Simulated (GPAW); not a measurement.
Input

```
from ase.dft.bandgap import bandgap
from ase.io import read, write
from ase.units import Bohr, GPa
from gpaw import GPAW, PW, setup_paths
from gpaw.elf import elf_from_dft_calculation

setup_paths.insert(0, '.')

atoms = read('ZrO2.xyz')

calc = GPAW(mode=PW(680),
            xc='WC',
            kpts={'size': (5, 5, 3), 'gamma': True},
            occupations={'name': 'fermi-dirac', 'width': 0.01},
            nbands=43,
            convergence={'density': 1e-05, 'energy': 1e-05},
            maxiter=150,
            txt='gpaw.txt')
atoms.calc = calc
energy = atoms.get_potential_energy()
forces = atoms.get_forces()
stress = atoms.get_stress()
calc.write('gs.gpw')
write('result.traj', atoms)
print(f'Energy: {energy:.6f} eV')
print('Forces (eV/A):')
print(forces.round(4))
print('Stress (GPa):', (stress / GPa).round(3))
print('Fermi level:', round(calc.get_fermi_level(), 4), 'eV')
print(f'Gap: {bandgap(calc)[0]:.4f} eV, direct: {bandgap(calc, direct=True)[0]:.4f} eV')

# fields on the real-space grid
write('density.cube', atoms, data=calc.get_pseudo_density() * Bohr**3)
write('potential.cube', atoms, data=calc.get_electrostatic_potential())
write('elf.cube', atoms, data=elf_from_dft_calculation(calc).data)
```

Run with:

```sh
gpaw-setup -f WC O Zr
OMP_NUM_THREADS=1 python run.py
```

Below, planes, directions and counts refer to the conventional cell (a = 3.49 Å, b = 7.74 Å, c = 5.43 Å, α = 90.00°, β = 90.00°, γ = 90.00°).

Space group Cmcm; a cell that goes back to a database of computed crystals (as listed there, or changed since), not necessarily the ambient phase; a generated structure, not necessarily the stable one; not relaxed (largest force 1.0 eV/Å); computed pressure about −38 GPa in this cell.

The calculation used Kohn-Sham DFT of a periodic cell, WC, PAW data sets made by gpaw-setup for the functional in GPAW.

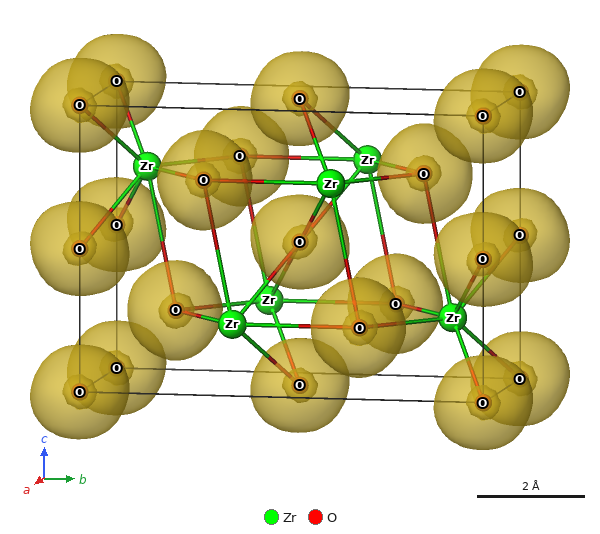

ZrO$_{2}$. Isosurface of the ELF at 0.65 (yellow), seen slightly off an axis. Core shells and regions of very low density are left out. Sticks mark near contacts.

In a PAW calculation such maps are meaningful between the atoms, not at the nuclei.

> Identify the bonds, lone pairs and shells in this picture.

The surface consists of eight regions wrapped around O (the valence shell of each), counted in one cell of 12 atoms. Any copies at cell faces, edges or corners count once. Along the contacts the grid gives the following. Zr–O (2.26 Å): the ELF peaks at about 0.85 in the valence shell of O, 0.6 Å from its nucleus, and drops to about 0.25 between the two atoms (no localised pair shows between them). Zr–O (2.40 Å): the ELF is about 0.20 at the midpoint (no localised pair shows between them).

> Does the calculation make it a metal, or give it a gap?

It is gapped, with a Kohn–Sham gap of 0.84 eV at the computed k-points, an upper bound to the gap of this method.

Run time: the GPAW run behind this (6 atoms in its input) took 1.7 min on one thread of Arm Neoverse V1. The host was shared, so the time is rough.
